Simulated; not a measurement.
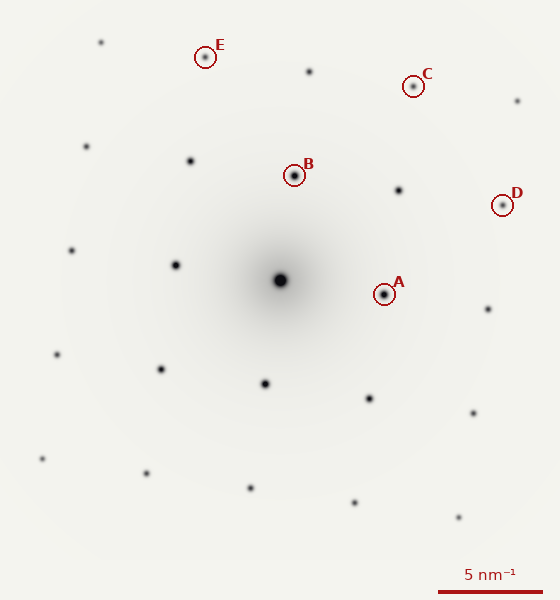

Kinematic zone-axis pattern, calculated for 300 keV electrons with B = 0.3 Å². The zone axis points towards the electron source and the pattern is seen from the source side.

Crystal: Os, space group Fd-3m (No. 227), a = 5.58 Å. Structure: the input geometry of an electronic-structure calculation (not necessarily at equilibrium); the starting structure was generated, so it need not be a known form of this composition.

```csv
atom,site,symmetry,x,y,z
Os,8b,-43m,0.2500,0.2500,0.7500
```

Spot A is indexed -2 -2 0 and spot B 2 -2 0.

Question: Index the other marked spots.

Answer: C = A + 2B = 2 -6 0 (d = 0.882 Å). D = 2A + B = -2 -6 0 (d = 0.882 Å). E = −A + 2B = 6 -2 0 (d = 0.882 Å).

Question: Which zone axis is this?

Answer: The cross product of A and B is parallel to [001]; every spot obeys hu + kv + lw = 0.

Run time: the calculation behind this (2 atoms in its input) took 2.3 s of wall time on 2 threads of Arm Neoverse V2. The host was shared, and the program was a development build.
